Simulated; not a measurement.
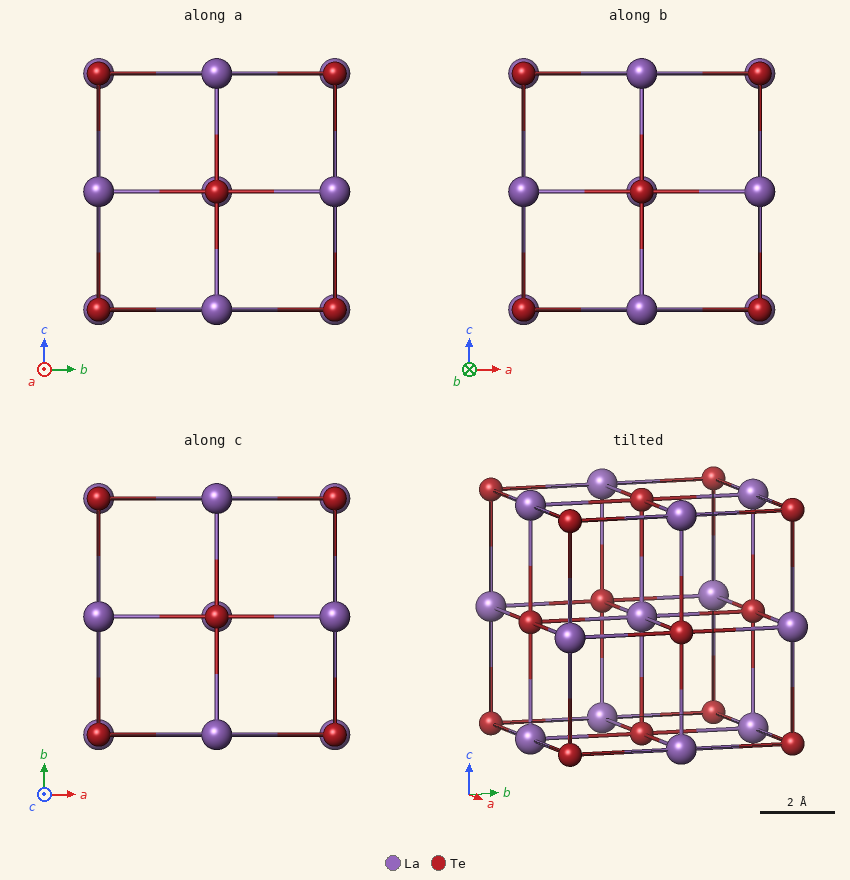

Crystal structure, ball-and-stick style, seen along the a axis, along the b axis, along the c axis and slightly off an axis. The edges of the conventional unit cell are marked.

Lattice parameters: a = 6.393 Å, b = 6.393 Å, c = 6.393 Å, α = 90.00°, β = 90.00°, γ = 90.00°. Put a along x and b in the xy plane.

**Convert the drawing into a POSCAR file.**

```
La Te
1.0
     6.393    0.000    0.000
     0.000    6.393    0.000
     0.000    0.000    6.393
La Te
4 4
Direct
  0.5000 0.0000 0.0000
  0.5000 0.5000 0.5000
  0.0000 0.0000 0.5000
  0.0000 0.5000 0.0000
  0.0000 0.0000 0.0000
  0.0000 0.5000 0.5000
  0.5000 0.0000 0.5000
  0.5000 0.5000 0.0000
```

Its origin is a structure type filled with these elements by a generator (whether the compound takes this form wasn't checked). Earlier steps of the study, as a rule a relaxation of our own, may have changed the cell and positions, so they can lie some per cent off the listed ones. An electronic-structure calculation with the program was run on it.

Cost: the PBEsol single point behind this (32 atoms in its input) took 10 s on 8 threads of Intel Xeon 6975P-C (Granite Rapids), with a peak memory of 5.3 GiB. The host was shared with other jobs. The program was a development build.
